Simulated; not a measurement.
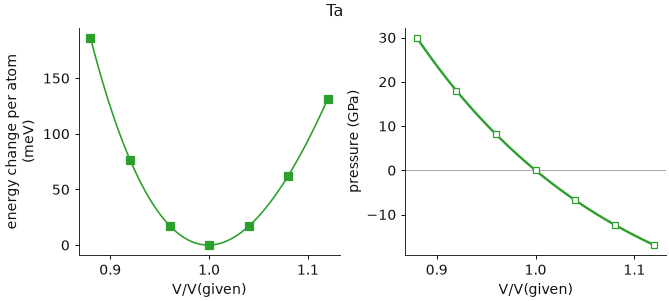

Method: plane-wave DFT, scalar-relativistic PAW made under PBE with cores redone for the functional, no dispersion; the given relaxed cell is scaled uniformly, energy at zero smearing counts from the unscaled cell, pressure at the given Fermi-Dirac smearing is positive in compression. Level: PBE, no spin polarisation.

wave cutoff 420 eV; smearing width 0.1 eV; k mesh 9×9×13.

Cell as given: a = 4.864 Å, b = 4.864 Å, c = 2.731 Å, α = 90.00°, β = 90.00°, γ = 120.00°; 3 atoms.

Caption: Energy change per atom and pressure against V/V(given) for Ta, space group P6/mmm (No. 191).

V(given) is 18.65 Å³/atom.

A third-order Birch–Murnaghan fit gives V0 = 18.63 Å³/atom, B0 = 185 GPa and B′ = 3.7. The energy change per atom is 186 meV at V/V(given) 0.88 and 131 meV at 1.12; the lowest computed point is at V/V(given) 1.00 (0 meV), in a single well. The pressure falls from 29.94 GPa at V/V(given) 0.88 to −16.91 GPa at 1.12, and changes sign near 1.00.

Time and hardware: 7 timed runs behind this (PBE equation of state; inputs of 3 atoms) needed 7.8 to 17 s of wall time each (median 10 s), on one thread of Intel Xeon Platinum 8259CL (Skylake/Cascade Lake). The hosts were shared with other jobs. The program was a development build.
